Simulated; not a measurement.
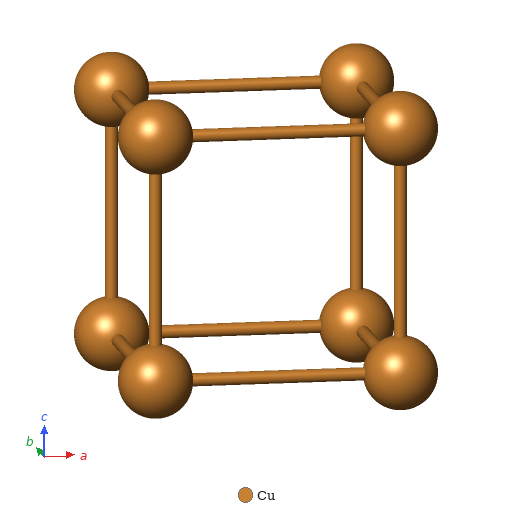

System: Cu, space group Pm-3m (No. 221). The picture shows the conventional cell.

The given structure:
```yaml
crystal:
  lattice:
    - [2.45574, 0.00000, 0.00000]
    - [0.00000, 2.45574, 0.00000]
    - [0.00000, 0.00000, 2.45574]
  atoms:
    - { symbol: Cu, position: [0.00000, 0.00000, 0.00000] }
```

One of the inputs:
```
crystal:
  lattice:
    - [2.4225525138, 0.0, 0.0]
    - [0.0, 2.4225525138, 0.0]
    - [0.0, 0.0, 2.4225525138]
  atoms:
    - { symbol: Cu, position: [0.0, 0.0, 0.0] }
hamiltonian:
  xc: blyp
  pseudopotentials:
    kind: paw
    paw:
      Cu: "pseudopotentials/Cu.paw"
basis:
  ecutwfc: 420
  fft_grid_basis: typed
kpoints:
  mp_grid: { grid: [14, 14, 14], shift: [0, 0, 0] }
magnetization:
  spin_polarized: false
scf:
  occupations: { method: fermi_dirac, width: 0.1 }
  lower_state_search: "off"
output:
  stress: true
```

Computed with an electronic-structure code: plane-wave DFT, scalar-relativistic PAW made under PBE with cores redone for the functional, no dispersion; the given relaxed cell is scaled uniformly, energy at zero smearing counts from the unscaled cell, pressure at the given Fermi-Dirac smearing is positive in compression. Level: BLYP, no spin polarisation.

wave cutoff 420 eV; smearing width 0.1 eV; k mesh 14×14×14.

V(given) is 14.81 Å³/atom.

Predict the energy change per atom and pressure against V/V(given). The V/V(given) takes the values 0.88, 0.92, 0.96, 1.00, 1.04, 1.08, 1.12.

A third-order Birch–Murnaghan fit gives V0 = 14.80 Å³/atom, B0 = 84.1 GPa and B′ = 5.1. The energy change per atom is 71.67 meV at V/V(given) 0.88 and 44.96 meV at 1.12; the lowest computed point is at V/V(given) 1.00 (0.00 meV), in a single well. The pressure falls from 14.78 GPa at V/V(given) 0.88 to −7.11 GPa at 1.12, and changes sign near 1.00.

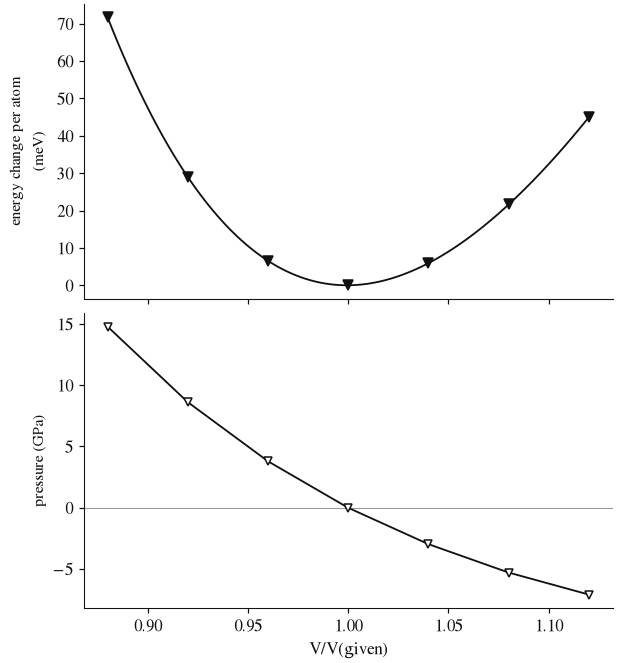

Run times: 7 timed runs behind this (BLYP equation of state) took 1.2 to 2 s of wall time each (median 1.4 s), on 2 threads of Arm Neoverse N1. The hosts were shared with other jobs. The program was a development build.
